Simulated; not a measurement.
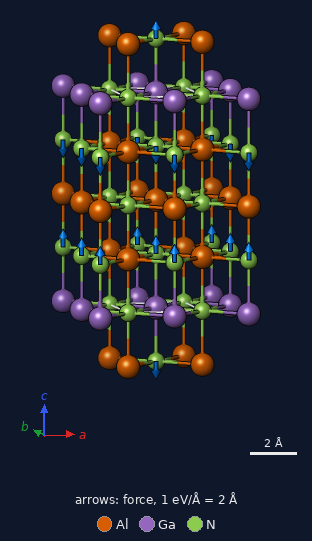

Starting geometry of a crystal of Al₃GaN₄ (a generated structure, set up in P4/mmm) (coarse preliminary run) with the computed forces as blue arrows. The picture is a ball-and-stick view of the cell of the calculation, seen slightly off an axis.

Level of theory: DFT PBE, scalar-relativistic, plane waves, PAW.

Input
```yaml
crystal:
  lattice:
    - [3.35222663, 0.0, 0.0]
    - [0.0, 3.35222663, 0.0]
    - [0.0, 0.0, 9.48152873]
  atoms:
    - { symbol: Al, position: [0.0, 0.0, 0.25] }
    - { symbol: Al, position: [0.5, 0.5, 0.5] }
    - { symbol: Al, position: [0.0, 0.0, 0.75] }
    - { symbol: Ga, position: [0.5, 0.5, 0.0] }
    - { symbol: "N", position: [0.0, 0.0, 0.0] }
    - { symbol: "N", position: [0.5, 0.5, 0.25] }
    - { symbol: "N", position: [0.0, 0.0, 0.5] }
    - { symbol: "N", position: [0.5, 0.5, 0.75] }
basis:
  ecutwfc: 420
kpoints:
  mp_grid: { grid: [6, 6, 2] }
hamiltonian:
  xc: pbe
scf:
  occupations: { method: gaussian, width: 0.1 }
  lower_state_search: "off"
output:
  forces: true
  stress: true
  eigenvalues: true
relax:
  adjacent_minimum: "off"
  f_tol: 0.04
  max_steps: 70
  cell: { stress_tol: 0.4 }
```

Command:
```bash
dft run input.yaml --threads 1 --pin off --max-ram 2560MiB --backend cpu --events-out ev --progress --plain --runs-dir out
```

**What follows when this structure is relaxed?**

It isn't relaxed: the largest force vector, on N atoms, is 0.42 eV/Å. The final displacements follow the starting forces only in part (cosine between the two patterns 0.81). The largest moves relative to the cell, 0.051 Å, are those of N6 and N8. N8 goes along −c. Largest moves by element: N 0.051 Å, Al 0.035 Å. Ga stays in place. The volume changes by −34.2 %, with a = b 3.352 → 2.915 Å (−13.1 %), c 9.482 → 8.259 Å (−12.9 %). Some distances before and after: Al2–N6 2.370 → 2.014 Å, Al1–N7 2.370 → 2.030 Å, Ga4–N5 2.370 → 2.061 Å, Al1–N6 2.370 → 2.061 Å. The space group stays P4/mmm (No. 123). After 7 accepted moves (9 points after the start) the energy has fallen by 850 meV per atom. Largest force component: 0.42 eV/Å at the start, 0.0077 eV/Å at the end. The pressure goes from −40.39 to −0.03 GPa. At 2 points the geometry stayed and the basis and grid were re-selected for the new cell (energy shift of 2.7 meV per atom at most each time). Cost: 37 s on 1 thread of Intel(R) Xeon(R) Processor @ 2.70GHz (shared host), peak memory 0.42 GiB.
